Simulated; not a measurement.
System: Mo3Ir.

```
Ir Mo
1.0
     4.91726    0.00000    0.00000
     0.00000    4.91726    0.00000
     0.00000    0.00000    4.91726
Ir Mo
2 6
Direct
  0.00000 0.00000 0.00000
  0.50000 0.50000 0.50000
  0.25000 0.00000 0.50000
  0.50000 0.75000 0.00000
  0.75000 0.00000 0.50000
  0.50000 0.25000 0.00000
  0.00000 0.50000 0.75000
  0.00000 0.50000 0.25000
```

Space group Pm-3n; built by placing these elements on a known structure type; computed pressure about 13 GPa in this cell; computed without spin polarisation.

Computed with DFT, PAW plane waves, PBE.

**Predict the electron localisation function between the atoms.**

Mo–Mo (2.46 Å): the ELF is about 0.30 at the midpoint.
Mo–Ir (2.75 Å): the ELF is about 0.35 at the midpoint.

**Metal or insulator at this level of theory?**

It has no gap at the Fermi level at this level of theory.

**What Bader charges does the calculation give?**

Electrons move from Mo towards Ir. Bader charges: Ir −1.38 and Mo +0.46 e.

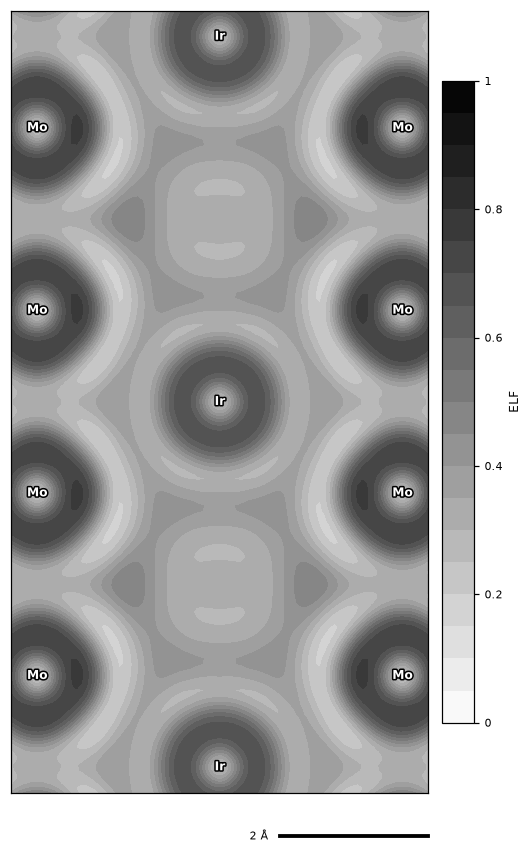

Computed electron localisation function on the (100) plane of the conventional cell. 

The run behind this (8 atoms in its input) needed 62 s (wall time) on one thread (processor not recorded). The program was a development build.
